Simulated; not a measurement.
## Co: single-point calculation (part 1 of 2)

Co (Im-3m, 2 atoms in the cell), computed with DFT, r2SCAN0, plane waves (500 eV) with PAW, scalar-relativistic, spin-polarised.

The geometry comes from this level: r2SCAN. Figures and captions count atoms from 1; the log counts them from 0 in places.

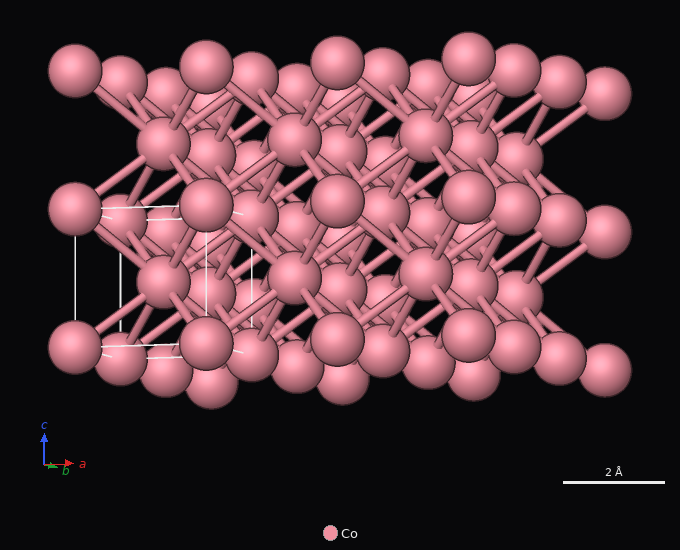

Fig. 1: The input geometry (ball-and-stick view of the cell of the calculation, repeated 3 × 3 × 2, seen at an oblique angle).

**Summary**

- outcome: converged
- space group (tolerance 0.01 Å): Im-3m (229)
- electrons treated: 34
- free energy: −10257.8413 eV
- Fermi energy: 19.844 eV
- net moment of the cell: −4.33 μB
- integrated absolute moment: 4.97 μB
- hardware: 4 threads of Arm Neoverse V2, 24 GiB of memory available, shared host
- wall time: 22 s (CPU time 79 s)
- peak memory: 0.94 GiB

**Notes**

Warnings of the run: no lower state was ruled out.

**The input**
```yaml
crystal:
  lattice:
    - [2.7631487968, 0.0, 0.0]
    - [0.0, 2.7631487968, 0.0]
    - [0.0, 0.0, 2.7631487968]
  atoms:
    - { symbol: Co, position: [0.0, 0.0, 0.0], spin: -2.01 }
    - { symbol: Co, position: [0.5, 0.5, 0.5], spin: -2.01 }
hamiltonian:
  xc: r2scan0
  pseudopotentials:
    kind: paw
    paw:
      Co: "pseudopotentials/Co.paw"
basis:
  ecutwfc: 500
  fft_grid_basis: typed
kpoints:
  mp_grid: { grid: [6, 6, 6], shift: [0, 0, 0] }
magnetization:
  spin_polarized: true
scf:
  occupations: { method: fermi_dirac, width: 0.1 }
output:
  write_density: true
  write_potential: true
  elf: true
  volumetric_format: npy
```

Command:
```bash
dft run input.yaml --threads 4 --pin off --max-ram 8192MiB --backend cpu --events-out ev --progress --plain --runs-dir out
```

**The program's output**
```
Engine: dft, aarch64-unknown-linux-gnu
Pseudopotentials: kind: paw
Pseudopotential: Co, paw, valence charge 17, recommended cutoff 500 eV (meta_gga), [file]
Functional definition: r2SCAN0
  parameter a = 0.25
  parameter k0 = 0.174
  parameter k1 = 0.065
  parameter a1 = 4.9479
  exchange = (1 - a)*r2scan_x(k0 = k0, k1 = k1, a1 = a1) + a*exact_x
  correlation = r2scan_c
Crystal: 2 atoms, lattice volume = 21.097 Å³
Basis set: ecut = 500 eV, 515 PW (Γ), exchange–correlation on 96×96×96 points (64 copies of the dense FFT grid, shifted against one another)
Bands: 24, of which v1, the nominal top of the filled ones, is band 17 counted from 1 (16 counted from 0)
Symmetry: 96 space group operations
Space group: Im-3m (ITA 229), of the structure as read, at distance tolerance 2.8e-5 Å
Magnetic group: BNS 229.140 (UNI 1642), of the structure as read, at distance tolerance 2.8e-5 Å
k-points: 20 of 216
Non-local potential: Co, projectors of the file, l = 0: 3, l = 1: 2, l = 2: 3, l = 3: 1
PAW form: soft (Blöchl's): semilocal exchange-correlation on the pseudo side does not see the compensation charge
PAW frozen core: Co, regenerated for the run's functional, and the local potential with it (the file was generated under x = pbe(κ = 0.804, μ = 0.2195149727645171), c = pbe(β = 0.06672455060314922))
PAW one-centre angular grid: Co, 590 points (default); XC on 160 Gauss nodes
Initial density: superposition of atomic densities (chi_scale 0.1, normalization cell)
Starting moments: Σ|m| = 4.02 μB on 2 of 2 sites
Initial wavefunctions: pseudopotential atomic-orbital guess
Functional: x = r2scan, c = r2scan; τ floored in thin density (d = 2e-4 eV/Å³), warm-up for x = 0.75 r2scan + 0.25 exact, c = r2scan; τ floored in thin density (d = 2e-4 eV/Å³)
iter 1 solved again at ethr=7.39e-4 eV; its pass at ethr=1.00e-1 eV (dr2=2.51e-1 eV) is discarded
SCF iter   1: F=—  HF=-10262.331282 eV  |F-HF|=—  |Δ(HF+E_count)|=         —  Δρ=6.99e-2 (↑6.99e-2 ↓2.79e-2)  dr2=2.40e-1  dr2_τ=7.78e-2  dr2_m=4.41e-1  M=-3.840 μB ∫|m|=3.893 μB  β_m=1.00  ethr=7.39e-4  ⟨swp⟩=4.5  Hψ=5377  notcnv=0
preconditioner: auto → none  [metal: Δε(μ)=0.066 eV  Ē_g=11.535 eV  σ=0.100 eV  W_gap=0.16  n_scr=6 (ndim 8)  ℏωp=34.3 eV  f_vac=0.000  D(μ)=2.72/eV (n_scr^D=32)  sad-step TF]
SCF iter   2: F=—  HF=-10262.694477 eV  |F-HF|=—  |Δ(HF+E_count)|=   3.63e-1  Δρ=2.67e-2 (↑2.67e-2 ↓1.01e-2)  dr2=5.96e-2  dr2_τ=3.52e-3  dr2_m=4.37e-2  M=-3.835 μB ∫|m|=4.081 μB  β_m=1.00  ethr=7.07e-4  ⟨swp⟩=3.2  Hψ=2304  notcnv=0
SCF iter   3: F=—  HF=-10262.849820 eV  |F-HF|=—  |Δ(HF+E_count)|=   1.55e-1  Δρ=1.20e-2 (↑1.20e-2 ↓7.03e-3)  dr2=1.28e-2  dr2_τ=3.35e-4  dr2_m=7.49e-3  M=-3.846 μB ∫|m|=4.170 μB  β_m=1.00  ethr=1.75e-4  ⟨swp⟩=3.0  Hψ=2351  notcnv=0  defer=1
SCF iter   4: F=—  HF=-10262.985144 eV  |F-HF|=—  |Δ(HF+E_count)|=   1.35e-1  Δρ=7.63e-3 (↑3.12e-3 ↓7.63e-3)  dr2=7.78e-3  dr2_τ=7.88e-5  dr2_m=2.44e-3  M=-3.851 μB ∫|m|=4.219 μB  β_m=1.00  ethr=3.77e-5  ⟨swp⟩=4.0  Hψ=2830  notcnv=0
iter 5 solved again at ethr=1.89e-6 eV; its pass at ethr=2.29e-5 eV (dr2=6.41e-4 eV) is discarded
SCF iter   5: F=—  HF=-10263.057101 eV  |F-HF|=—  |Δ(HF+E_count)|=   7.20e-2  Δρ=2.95e-3 (↑2.51e-3 ↓2.95e-3)  dr2=6.23e-4  dr2_τ=7.70e-5  dr2_m=8.14e-4  M=-3.856 μB ∫|m|=4.246 μB  β_m=1.00  ethr=1.89e-6  ⟨swp⟩=2.5  Hψ=3664  notcnv=0
SCF iter   6: F=—  HF=-10263.100489 eV  |F-HF|=—  |Δ(HF+E_count)|=   4.34e-2  Δρ=2.30e-3 (↑2.16e-3 ↓2.30e-3)  dr2=6.43e-4  dr2_τ=2.18e-5  dr2_m=2.84e-4  M=-3.857 μB ∫|m|=4.262 μB  β_m=0.30  ethr=1.83e-6  ⟨swp⟩=3.9  Hψ=2243  notcnv=0
Mixer restart at iter 6: flushing history
spin-set hold released at iteration 6 (site moments contracting): the magnetisation degrees of freedom join the quasi-Newton model from the next iteration; the mixer history was flushed
SCF iter   7: F=—  HF=-10263.127448 eV  |F-HF|=—  |Δ(HF+E_count)|=   2.70e-2  Δρ=2.37e-3 (↑2.37e-3 ↓2.05e-3)  dr2=4.08e-4  dr2_τ=1.53e-5  dr2_m=4.43e-4  M=-3.858 μB ∫|m|=4.270 μB  β_m=0.65  ethr=1.83e-6  ⟨swp⟩=3.5  Hψ=2024  notcnv=0
SCF iter   8: F=—  HF=-10263.160853 eV  |F-HF|=—  |Δ(HF+E_count)|=   3.34e-2  Δρ=1.73e-3 (↑1.73e-3 ↓9.08e-4)  dr2=7.22e-5  dr2_τ=1.05e-5  dr2_m=2.61e-4  M=-3.860 μB ∫|m|=4.298 μB  β_m=0.82  ethr=1.20e-6  ⟨swp⟩=4.1  Hψ=2957  notcnv=0
SCF iter   9: F=—  HF=-10263.161927 eV  |F-HF|=—  |Δ(HF+E_count)|=   1.07e-3  Δρ=7.34e-4 (↑7.34e-4 ↓5.41e-4)  dr2=1.44e-4  dr2_τ=7.40e-7  dr2_m=1.27e-5  M=-3.860 μB ∫|m|=4.303 μB  β_m=0.77  ethr=2.12e-7  ⟨swp⟩=4.0  Hψ=2673  notcnv=0
SCF iter  10: F=—  HF=-10263.162002 eV  |F-HF|=—  |Δ(HF+E_count)|=   7.46e-5  Δρ=7.60e-4 (↑7.60e-4 ↓7.19e-4)  dr2=2.24e-4  dr2_τ=9.37e-7  dr2_m=3.73e-6  M=-3.860 μB ∫|m|=4.303 μB  β_m=0.56  ethr=2.12e-7  ⟨swp⟩=4.0  Hψ=2749  notcnv=0
SCF iter  11: F=—  HF=-10263.161960 eV  |F-HF|=—  |Δ(HF+E_count)|=   4.11e-5  Δρ=1.11e-4 (↑1.11e-4 ↓1.05e-4)  dr2=1.26e-7  dr2_τ=7.88e-8  dr2_m=2.10e-6  M=-3.860 μB ∫|m|=4.303 μB  β_m=0.78  ethr=2.12e-7  ⟨swp⟩=3.9  Hψ=2364  notcnv=0
SCF iter  12: F=—  HF=-10263.161964 eV  |F-HF|=—  |Δ(HF+E_count)|=   3.74e-6  Δρ=1.65e-5 (↑1.65e-5 ↓1.03e-5)  dr2=4.54e-9  dr2_τ=3.16e-9  dr2_m=3.20e-8  M=-3.860 μB ∫|m|=4.302 μB  β_m=0.89  ethr=3.69e-10  ⟨swp⟩=4.1  Hψ=3056  notcnv=0
SCF iter  13: F=—  HF=-10263.161964 eV  |F-HF|=—  |Δ(HF+E_count)|=   7.14e-8  Δρ=2.53e-6 (↑2.53e-6 ↓1.28e-6)  dr2=1.15e-9  dr2_τ=9.05e-11  dr2_m=3.16e-10  M=-3.860 μB ∫|m|=4.302 μB  β_m=0.90  ethr=1.33e-11  ⟨swp⟩=4.0  Hψ=2646  notcnv=0
SCF iter  14: F=-10263.161964 eV  HF=-10263.161964 eV  |F-HF|=1.73e-10  |Δ(HF+E_count)|=  7.17e-10  Δρ=6.25e-7 (↑6.17e-7 ↓6.25e-7)  dr2=1.56e-10  dr2_τ=6.50e-13  dr2_m=2.93e-12  M=-3.860 μB ∫|m|=4.302 μB  ethr=3.38e-12  ⟨swp⟩=2.9  Hψ=1803  notcnv=0
SCF 1 converged in 14 iterations: F = -10263.161964 eV  dr2 = 1.56e-10
  greatest PAW one-centre occupation: 1.004 electrons in one spin orbital (limit 2), on the Co atom at site 1 (counted from 0), in its partial waves of l = 1
Initial density: handed on by an earlier stage of this run
Starting moments: Σ|m| = 4.02 μB on 2 of 2 sites; this step starts from the density that it was given
Initial wavefunctions: those handed on with the density
Functional: x = 0.75 r2scan + 0.25 exact, c = r2scan; τ floored in thin density (d = 2e-4 eV/Å³)
Frozen-core exchange: fock
iter 1 solved again at ethr=1.90e-5 eV; its pass at ethr=1.00e-1 eV (dr2=6.45e-3 eV) is discarded
SCF iter   1: F=—  HF=-10257.434390 eV  |F-HF|=—  |Δ(HF+E_count)|=         —  Δρ=2.42e-2 (↑2.37e-2 ↓2.42e-2)  dr2=7.43e-2  dr2_τ=8.66e-4  dr2_m=1.04e-1  M=-3.918 μB ∫|m|=4.624 μB  β_m=0.30  ethr=1.90e-5  ⟨swp⟩=4.3  Hψ=5255  notcnv=0
preconditioner: auto → none  [metal: Δε(μ)=0.020 eV  Ē_g=14.840 eV  σ=0.100 eV  W_gap=0.05  n_scr=6 (ndim 8)  ℏωp=34.3 eV  f_vac=0.000  D(μ)=1.10/eV (n_scr^D=6)]
SCF iter   2: F=—  HF=-10257.446744 eV  |F-HF|=—  |Δ(HF+E_count)|=   1.24e-2  Δρ=1.85e-2 (↑1.69e-2 ↓1.85e-2)  dr2=8.26e-2  dr2_τ=2.68e-3  dr2_m=5.70e-2  M=-3.921 μB ∫|m|=4.636 μB  β_m=0.65  ethr=1.78e-5  ⟨swp⟩=2.5  Hψ=1738  notcnv=0
SCF iter   3: F=—  HF=-10257.470066 eV  |F-HF|=—  |Δ(HF+E_count)|=   2.33e-2  Δρ=6.90e-3 (↑6.90e-3 ↓2.04e-3)  dr2=1.10e-1  dr2_τ=4.33e-5  dr2_m=1.20e-3  M=-3.946 μB ∫|m|=4.700 μB  β_m=0.51  ethr=1.24e-5  ⟨swp⟩=3.5  Hψ=2337  notcnv=0
SCF iter   4: F=—  HF=-10257.467780 eV  |F-HF|=—  |Δ(HF+E_count)|=   2.29e-3  Δρ=1.19e-3 (↑1.19e-3 ↓8.52e-4)  dr2=5.20e-5  dr2_τ=8.10e-6  dr2_m=1.92e-4  M=-3.934 μB ∫|m|=4.695 μB  β_m=0.71  ethr=1.24e-5  ⟨swp⟩=3.4  Hψ=2240  notcnv=0
SCF iter   5: F=—  HF=-10257.467803 eV  |F-HF|=—  |Δ(HF+E_count)|=   2.28e-5  Δρ=3.52e-4 (↑1.88e-4 ↓3.52e-4)  dr2=2.87e-5  dr2_τ=1.63e-7  dr2_m=2.77e-6  M=-3.935 μB ∫|m|=4.699 μB  β_m=0.76  ethr=1.53e-7  ⟨swp⟩=4.0  Hψ=2548  notcnv=0
SCF iter   6: F=—  HF=-10257.467801 eV  |F-HF|=—  |Δ(HF+E_count)|=   2.23e-6  Δρ=2.62e-5 (↑2.62e-5 ↓8.71e-6)  dr2=1.11e-7  dr2_τ=3.20e-9  dr2_m=2.73e-8  M=-3.935 μB ∫|m|=4.698 μB  β_m=0.88  ethr=8.44e-8  ⟨swp⟩=2.6  Hψ=1737  notcnv=0
SCF iter   7: F=-10257.467801 eV  HF=-10257.467801 eV  |F-HF|=2.82e-8  |Δ(HF+E_count)|=   2.41e-7  Δρ=1.43e-5 (↑1.16e-5 ↓1.43e-5)  dr2=7.87e-8  dr2_τ=1.22e-9  dr2_m=8.33e-10  M=-3.935 μB ∫|m|=4.698 μB  ethr=3.26e-10  ⟨swp⟩=4.1  Hψ=3253  notcnv=0
SCF 2 converged in 7 iterations: F = -10257.467801 eV  dr2 = 7.87e-8
  greatest PAW one-centre occupation: 1.006 electrons in one spin orbital (limit 2), on the Co atom at site 1 (counted from 0), in its partial waves of l = 1
hybrid outer 1: dexx = +1.456e-1 eV, tail = 2.68e-1 eV
Frozen-core exchange: fock
SCF iter   1: F=—  HF=-10257.686731 eV  |F-HF|=—  |Δ(HF+E_count)|=         —  Δρ=8.50e-3 (↑7.30e-3 ↓8.50e-3)  dr2=2.79e-2  dr2_τ=1.25e-4  dr2_m=9.30e-3  M=-3.973 μB ∫|m|=4.791 μB  β_m=0.30  ethr=3.94e-3  ⟨swp⟩=2.0  Hψ=1920  notcnv=0
preconditioner: auto → none  [metal: Δε(μ)=0.162 eV  Ē_g=15.016 eV  σ=0.100 eV  W_gap=0.38  n_scr=6 (ndim 8)  ℏωp=34.3 eV  f_vac=0.000  D(μ)=0.64/eV (n_scr^D=6)]
iter 2 solved again at ethr=4.54e-7 eV; its pass at ethr=9.88e-6 eV (dr2=1.54e-4 eV) is discarded
SCF iter   2: F=—  HF=-10257.693033 eV  |F-HF|=—  |Δ(HF+E_count)|=   6.30e-3  Δρ=2.23e-3 (↑2.23e-3 ↓1.18e-3)  dr2=2.63e-2  dr2_τ=2.34e-5  dr2_m=3.90e-4  M=-3.981 μB ∫|m|=4.824 μB  β_m=0.65  ethr=4.54e-7  ⟨swp⟩=3.1  Hψ=4022  notcnv=0
SCF iter   3: F=—  HF=-10257.693585 eV  |F-HF|=—  |Δ(HF+E_count)|=   5.52e-4  Δρ=1.04e-3 (↑1.04e-3 ↓3.13e-4)  dr2=3.72e-5  dr2_τ=3.15e-6  dr2_m=6.95e-5  M=-3.980 μB ∫|m|=4.820 μB  β_m=0.82  ethr=4.51e-7  ⟨swp⟩=2.7  Hψ=1702  notcnv=0
SCF iter   4: F=—  HF=-10257.693729 eV  |F-HF|=—  |Δ(HF+E_count)|=   1.44e-4  Δρ=2.59e-4 (↑2.59e-4 ↓2.29e-4)  dr2=2.55e-5  dr2_τ=7.48e-8  dr2_m=1.79e-7  M=-3.981 μB ∫|m|=4.818 μB  β_m=0.63  ethr=1.10e-7  ⟨swp⟩=3.8  Hψ=2556  notcnv=0
SCF iter   5: F=—  HF=-10257.693721 eV  |F-HF|=—  |Δ(HF+E_count)|=   7.25e-6  Δρ=3.21e-5 (↑3.12e-5 ↓3.21e-5)  dr2=1.79e-7  dr2_τ=7.29e-9  dr2_m=9.31e-8  M=-3.981 μB ∫|m|=4.817 μB  β_m=0.82  ethr=7.50e-8  ⟨swp⟩=3.0  Hψ=1953  notcnv=0
SCF iter   6: F=-10257.693721 eV  HF=-10257.693721 eV  |F-HF|=5.93e-9  |Δ(HF+E_count)|=   1.86e-7  Δρ=9.96e-6 (↑9.96e-6 ↓3.38e-6)  dr2=1.80e-8  dr2_τ=1.59e-9  dr2_m=3.97e-9  M=-3.981 μB ∫|m|=4.817 μB  ethr=5.27e-10  ⟨swp⟩=4.0  Hψ=2943  notcnv=0
SCF 3 converged in 6 iterations: F = -10257.693721 eV  dr2 = 1.80e-8
  greatest PAW one-centre occupation: 1.007 electrons in one spin orbital (limit 2), on the Co atom at site 1 (counted from 0), in its partial waves of l = 1
hybrid outer 2: dexx = +5.054e-2 eV, tail = 6.79e-2 eV, magnetization grown 1.0217 times (not accepted), Δε = 9.31e-1 eV (about 7.32e-1 eV left of the loop's levels)
Frozen-core exchange: fock
SCF iter   1: F=—  HF=-10257.762454 eV  |F-HF|=—  |Δ(HF+E_count)|=         —  Δρ=2.96e-3 (↑2.96e-3 ↓2.14e-3)  dr2=1.17e-2  dr2_τ=2.23e-5  dr2_m=5.34e-4  M=-3.991 μB ∫|m|=4.830 μB  β_m=0.30  ethr=8.97e-4  ⟨swp⟩=2.0  Hψ=1920  notcnv=0
preconditioner: auto → none  [insulator: Δε(μ)=0.258 eV  Ē_g=15.118 eV  σ=0.100 eV  W_gap=0.53  n_scr=6 (ndim 8)  ℏωp=34.3 eV  f_vac=0.000  D(μ)=0.71/eV (n_scr^D=6)]
iter 2 solved again at ethr=6.38e-8 eV; its pass at ethr=3.10e-6 eV (dr2=2.17e-5 eV) is discarded
SCF iter   2: F=—  HF=-10257.763730 eV  |F-HF|=—  |Δ(HF+E_count)|=   1.28e-3  Δρ=4.72e-4 (↑4.72e-4 ↓1.61e-4)  dr2=1.27e-2  dr2_τ=1.40e-6  dr2_m=1.14e-5  M=-3.999 μB ∫|m|=4.836 μB  β_m=0.46  ethr=6.38e-8  ⟨swp⟩=3.8  Hψ=4286  notcnv=0
SCF iter   3: F=—  HF=-10257.763759 eV  |F-HF|=—  |Δ(HF+E_count)|=   2.83e-5  Δρ=1.39e-4 (↑1.39e-4 ↓8.67e-5)  dr2=9.49e-7  dr2_τ=2.75e-7  dr2_m=1.58e-6  M=-4.000 μB ∫|m|=4.836 μB  β_m=0.54  ethr=6.38e-8  ⟨swp⟩=2.8  Hψ=1725  notcnv=0
SCF iter   4: F=—  HF=-10257.763760 eV  |F-HF|=—  |Δ(HF+E_count)|=   1.89e-6  Δρ=4.93e-5 (↑4.93e-5 ↓3.75e-5)  dr2=5.61e-7  dr2_τ=2.22e-8  dr2_m=3.07e-8  M=-4.000 μB ∫|m|=4.836 μB  β_m=0.49  ethr=2.79e-9  ⟨swp⟩=3.9  Hψ=2929  notcnv=0
SCF iter   5: F=-10257.763760 eV  HF=-10257.763760 eV  |F-HF|=4.43e-8  |Δ(HF+E_count)|=   1.82e-7  Δρ=1.72e-5 (↑1.19e-5 ↓1.72e-5)  dr2=2.58e-8  dr2_τ=3.57e-9  dr2_m=2.32e-8  M=-4.000 μB ∫|m|=4.836 μB  ethr=1.65e-9  ⟨swp⟩=3.4  Hψ=2042  notcnv=0
SCF 4 converged in 5 iterations: F = -10257.763760 eV  dr2 = 2.58e-8
hybrid outer 3: dexx = +1.372e-2 eV, tail = 2.88e-2 eV, magnetization grown 1.0039 times (not accepted), Δε = 5.04e-1 eV (about 5.64e-1 eV left of the loop's levels)
Frozen-core exchange: fock
SCF iter   1: F=—  HF=-10257.787761 eV  |F-HF|=—  |Δ(HF+E_count)|=         —  Δρ=3.42e-3 (↑3.42e-3 ↓2.78e-3)  dr2=9.30e-3  dr2_τ=3.79e-5  dr2_m=1.68e-3  M=-4.064 μB ∫|m|=4.853 μB  β_m=0.30  ethr=4.24e-4  ⟨swp⟩=2.0  Hψ=1917  notcnv=0
preconditioner: auto → none  [insulator: Δε(μ)=0.307 eV  Ē_g=15.108 eV  σ=0.100 eV  W_gap=0.61  n_scr=6 (ndim 8)  ℏωp=34.3 eV  f_vac=0.000  D(μ)=0.79/eV (n_scr^D=6)]
SCF iter   2: F=—  HF=-10257.788410 eV  |F-HF|=—  |Δ(HF+E_count)|=   6.49e-4  Δρ=1.07e-3 (↑9.82e-4 ↓1.07e-3)  dr2=1.05e-2  dr2_τ=5.95e-6  dr2_m=1.93e-4  M=-4.070 μB ∫|m|=4.860 μB  β_m=0.48  ethr=4.45e-7  ⟨swp⟩=3.2  Hψ=2189  notcnv=0
SCF iter   3: F=—  HF=-10257.788834 eV  |F-HF|=—  |Δ(HF+E_count)|=   4.24e-4  Δρ=4.16e-4 (↑3.65e-4 ↓4.16e-4)  dr2=1.45e-5  dr2_τ=3.59e-7  dr2_m=2.36e-5  M=-4.075 μB ∫|m|=4.858 μB  β_m=0.54  ethr=1.02e-7  ⟨swp⟩=3.6  Hψ=2238  notcnv=0
iter 4 solved again at ethr=3.36e-9 eV; its pass at ethr=4.28e-8 eV (dr2=1.14e-6 eV) is discarded
SCF iter   4: F=—  HF=-10257.788896 eV  |F-HF|=—  |Δ(HF+E_count)|=   6.23e-5  Δρ=1.08e-4 (↑1.08e-4 ↓4.38e-5)  dr2=1.24e-6  dr2_τ=2.95e-8  dr2_m=8.35e-7  M=-4.076 μB ∫|m|=4.856 μB  β_m=0.77  ethr=3.36e-9  ⟨swp⟩=3.4  Hψ=4164  notcnv=0
SCF iter   5: F=—  HF=-10257.788898 eV  |F-HF|=—  |Δ(HF+E_count)|=   2.35e-6  Δρ=3.18e-5 (↑3.18e-5 ↓2.50e-5)  dr2=1.16e-7  dr2_τ=3.74e-9  dr2_m=1.12e-7  M=-4.076 μB ∫|m|=4.855 μB  β_m=0.68  ethr=3.36e-9  ⟨swp⟩=3.1  Hψ=1939  notcnv=0
SCF iter   6: F=-10257.788898 eV  HF=-10257.788898 eV  |F-HF|=8.72e-9  |Δ(HF+E_count)|=   1.29e-7  Δρ=9.50e-6 (↑9.50e-6 ↓6.28e-6)  dr2=6.80e-9  dr2_τ=3.90e-10  dr2_m=9.84e-9  M=-4.076 μB ∫|m|=4.855 μB  ethr=3.42e-10  ⟨swp⟩=3.2  Hψ=2171  notcnv=0
SCF 5 converged in 6 iterations: F = -10257.788898 eV  dr2 = 6.80e-9
hybrid outer 4: dexx = +1.166e-2 eV, tail = 1.24e-1 eV, first dr2_mag = 1.68e-3 eV (risen), magnetization grown 1.0082 times (not accepted), Δε = 2.87e-1 eV (about 4.07e-1 eV left of the loop's levels)
Frozen-core exchange: fock
```
